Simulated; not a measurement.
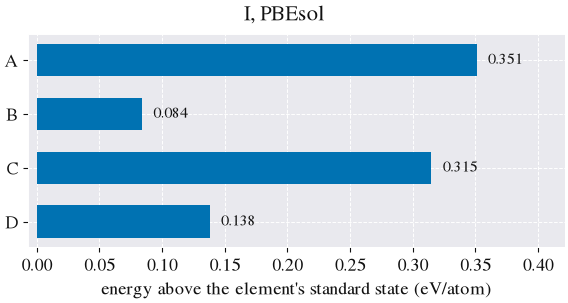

The figure shows the energy above the element's standard state of each starting structure type for I. The labels are replaced by letters. In alphabetical order the cases are: beta-tungsten (A15); graphite type; lonsdaleite type; simple hexagonal.

Computed with an electronic-structure code: a formula put on the sites of a structure type, uncorrected energy per atom over the elements' standard states (H N O F Cl as gases), plane-wave PAW DFT, cell and atoms relaxed at 0 K and 0 GPa, spin start parallel or as listed, metals to 4 meV/atom. Level: PBEsol, no spin polarisation.

```
    setting   value
wave cutoff  420 eV
```

The names give the starting types; a cell can relax into another structure.

Question: Which letter stands for which starting structure type?

Answer: A: graphite type (0.351 eV/atom); B: simple hexagonal (0.084 eV/atom); C: beta-tungsten (A15) (0.315 eV/atom); D: lonsdaleite type (0.138 eV/atom).

Limits of the calculation: no spin polarisation, a magnetic state may lie lower; weakly bound, no dispersion correction.

Run times: 4 timed runs behind this (PBEsol cell relaxation) took 49 s to 2.3 min of wall time each, on one thread (processor not recorded). The program was a development build.
